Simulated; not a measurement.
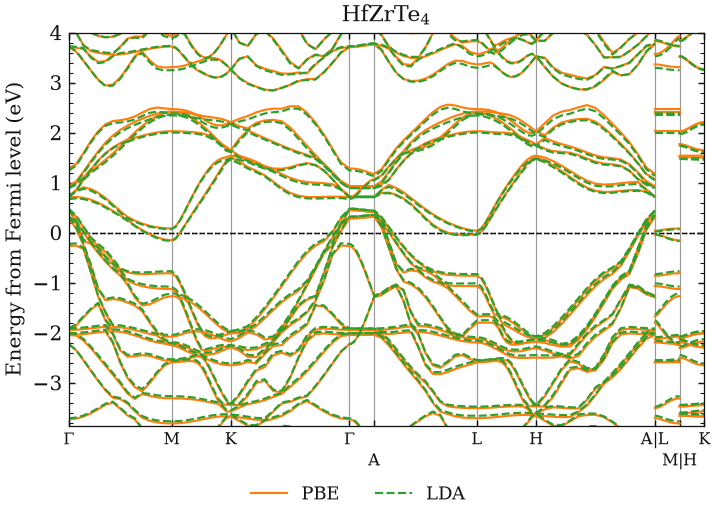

Band structures of HfZrTe4, space group P-3m1, 6 atoms in the cell, by two methods on the same cell. Each is counted from its own Fermi level.

What changes from one method to the other?

Both give a metal. The 10 bands that come within 1 eV of the Fermi level differ by 0.03 eV on average and by 0.08 eV at most (between L and H).

Settings. PBE: DFT PBE, scalar-relativistic, plane waves, PAW, no spin polarisation, 12×12×4 k mesh, 420 eV cutoff, Gaussian smearing of 0.1 eV. LDA: DFT LDA, scalar-relativistic, plane waves, PAW, no spin polarisation, 12×12×4 k mesh, 420 eV cutoff.

The structure is an invented one, so it need not be a known or stable phase. Spin-orbit coupling is left out, which matters for Hf.

Wall time of the runs with 6 atoms in the input: PBE single point, 90 s; LDA single point, 90 s. They ran on 4 threads of Arm Neoverse N1. Each time covers all that its run computed. The hosts were shared, so the times are rough. The program was a development build.
